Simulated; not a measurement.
Input file:

```
crystal:
  lattice:
    - [3.3955880419, 0.0, 0.0]
    - [0.0, 3.3955880419, 0.0]
    - [0.0, 0.0, 3.3955880419]
  atoms:
    - { symbol: Ag, position: [0.0, 0.0, 0.0] }
    - { symbol: Cl, position: [0.5, 0.5, 0.5] }
kpoints:
  mp_grid: { grid: [4, 4, 4] }
hamiltonian:
  xc: hse06
scf:
  occupations: { method: fixed }
  n_extra_bands: 4
output:
  forces: true
  stress: true
  eigenvalues: true
  write_density: true
  write_potential: true
  elf: true
  volumetric_format: npy
```

Launched as:

```sh
dft run input.yaml --threads 4 --pin off --max-ram 3686MiB --backend cpu --events-out ev --progress --plain --runs-dir out
```

Below, planes, directions and counts refer to the conventional cell (a = 3.40 Å, b = 3.40 Å, c = 3.40 Å, α = 90.00°, β = 90.00°, γ = 90.00°).

Space group Pm-3m; started from the CsCl prototype, which need not be the ambient phase.

Computed with DFT, HSE06, plane waves, PAW.

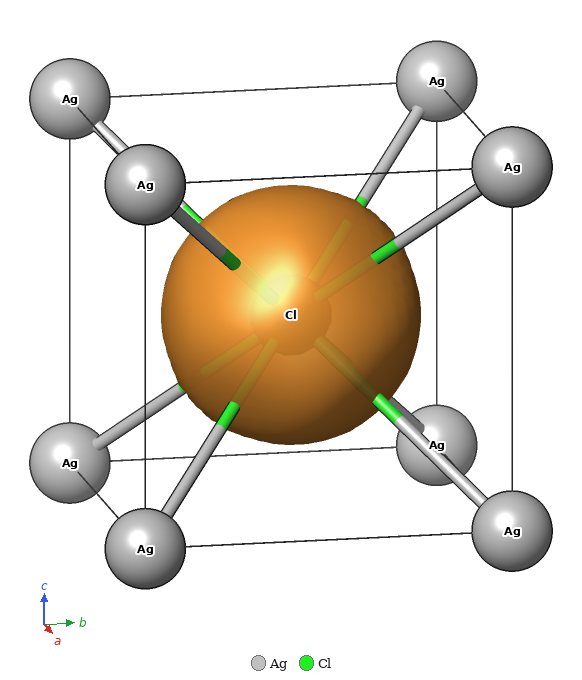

AgCl. Isosurface of the electron localisation function at 0.65 (orange), seen slightly off an axis. Only the valence region is drawn (cores and ρ < 0.01 e/Å³ removed). Sticks mark near contacts.

What do the ELF domains correspond to?

Answer. At this value the surface marks out one region wrapped around Cl (its valence shell), counted in one cell of 2 atoms. Any copies at cell faces, edges or corners count once.

Values along some short contacts:
Ag–Cl (2.94 Å): the ELF peaks at about 0.85 in the valence shell of Cl, 0.8 Å from its nucleus, and drops to about 0.05 between the two atoms; no shared electron pair shows on this line.

Metal or insulator at this level of theory?

Answer. It is gapped, with a Kohn–Sham gap of 2.0 eV on the k-point mesh, an upper bound to the gap of this method.

The HSE06 single point behind this (2 atoms in its input) took 8.1 s (wall time) on 4 threads of Arm Neoverse N1. The host was shared, and the program was a development build.
